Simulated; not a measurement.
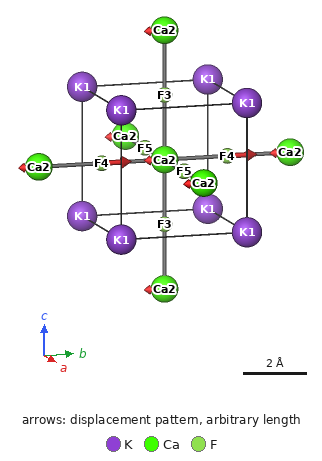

Lattice vibrations of solid KCaF3 (a generated structure) at a fixed volume, space group Pm-3m (No. 221), at the zone centre. The optical levels lie at 66i (×3), 20 (×3), 146 (×3), 572 (×3) cm⁻¹. One mode is drawn. The red arrows are the displacements of the atoms (eigenvector over the root of the mass), of arbitrary overall length and sign. The picture is a ball-and-stick view of the cell of the calculation, seen slightly off an axis. Only the shorter bonds are drawn.

These are results of DFT PBEsol, scalar-relativistic, plane waves, PAW, not measurements. Settings: plane-wave cutoff 420 eV; k-point mesh 6 × 6 × 6; occupations fixed; no spin polarisation.

Frequencies are those without the non-analytic (LO–TO) term.

Q: To which level does it belong?

A: The level at 572 cm⁻¹. This is the T₁u mode (triply degenerate; one member of the set is drawn), the highest optical level (1 lower level is imaginary, so the structure is unstable), infrared-active by symmetry. The K atoms stay at rest; it stretches short Ca–F bonds (2.10 Å); the kinetic energy is shared as F 72 %, Ca 28 %. Its infrared intensity is 19 (D/Å)²/amu for the set.

Time and hardware: the PBEsol phonon run behind this took 3.1 min of wall time on one thread of Intel Xeon at 2.5 GHz (Skylake/Cascade Lake), with a peak memory of 0.84 GiB. Command: `dft run input.yaml --threads 1 --pin off --max-ram 2560MiB --backend cpu --events-out ev --progress --plain --runs-dir out`. The host was shared, so the time is rough. The program was a development build.
